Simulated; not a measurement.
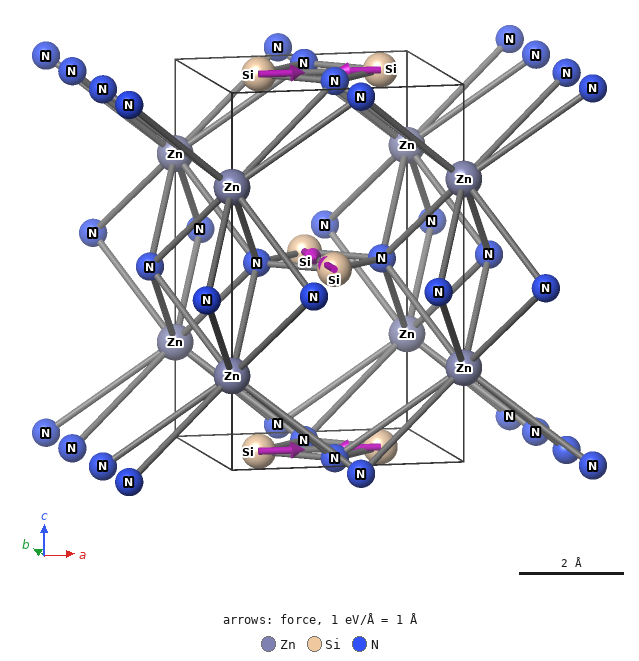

Starting geometry of a crystal of ZnSi2N2 (a generated structure, set up in P4_2/mmc) (coarse preliminary run) with the computed forces as purple arrows. Style: ball-and-stick. Shown: the cell of the calculation, slightly off an axis.

Theory: DFT PBE, scalar-relativistic, plane waves, PAW.

The input:
```yaml
crystal:
  lattice:
    - [4.6198151005, 0.0, 0.0]
    - [0.0, 4.6198151005, 0.0]
    - [0.0, 0.0, 7.3772021534]
  atoms:
    - { symbol: Zn, position: [0.0, 0.0, 0.75] }
    - { symbol: Zn, position: [0.0, 0.0, 0.25] }
    - { symbol: Si, position: [0.2379233941, 0.5, 0.0] }
    - { symbol: Si, position: [0.7620766059, 0.5, 0.0] }
    - { symbol: Si, position: [0.5, 0.2379233941, 0.5] }
    - { symbol: Si, position: [0.5, 0.7620766059, 0.5] }
    - { symbol: "N", position: [0.5, 0.2311429014, 0.0] }
    - { symbol: "N", position: [0.5, 0.7688570986, 0.0] }
    - { symbol: "N", position: [0.7688570986, 0.5, 0.5] }
    - { symbol: "N", position: [0.2311429014, 0.5, 0.5] }
basis:
  ecutwfc: 420
kpoints:
  mp_grid: { grid: [4, 4, 4] }
hamiltonian:
  xc: pbe
scf:
  occupations: { method: gaussian, width: 0.1 }
  lower_state_search: "off"
output:
  forces: true
  stress: true
  eigenvalues: true
relax:
  adjacent_minimum: "off"
  f_tol: 0.04
  max_steps: 70
  cell: { stress_tol: 0.4 }
```

Run as
```bash
dft run input.yaml --threads 1 --pin off --max-ram 2560MiB --backend cpu --events-out ev --progress --plain --runs-dir out
```

Question: Is this structure relaxed? If not, where do the atoms go?

Answer: It isn't relaxed: the largest force vector, on Si atoms, is 0.93 eV/Å. The final displacements have little in common with the starting forces (cosine between the two patterns 0.22). The largest moves relative to the cell, 0.15 Å, are those of N7, N8, N9 and N10. N7 goes along +b. Largest moves by element: N 0.15 Å, Si 0.02 Å. Zn stays in place. The drawn cell changes as follows: a = b 4.620 → 5.277 Å (+14.2 %), c 7.377 → 4.150 Å (−43.7 %); the volume changes by −26.6 %. Some distances before and after: Zn1–Zn2 3.689 → 2.075 Å, Si3–N10 3.689 → 2.077 Å, Si3–Si5 4.067 → 2.831 Å, Si3–Si4 2.198 → 2.552 Å. New near contacts form: Si3–N10 (3.69 → 2.08 Å), Si4–N9 (3.69 → 2.08 Å), Si5–N7 (3.69 → 2.08 Å), Si6–N8 (3.69 → 2.08 Å). Bond angles that change, for instance: Si5–N9–Si6 88.5° → 94.3°, N9–Si5–N10 91.5° → 85.7°, Si6–Si5–N9 134.3° → 137.1°. The space group stays P4_2/mmc (No. 131). After 16 accepted moves (18 points after the start) the energy has fallen by 606 meV per atom. The largest force component goes from 0.93 to 0.021 eV/Å. The pressure goes from 1.67 to 0.02 GPa. The SCF was repeated twice at an unchanged geometry on a basis and grid sized afresh for the cell, which shifted the energy by 14.3 meV per atom at most. The run took 4.2 min on 1 thread of Intel(R) Xeon(R) Processor @ 2.70GHz, with other jobs on the host, peak memory 0.47 GiB.
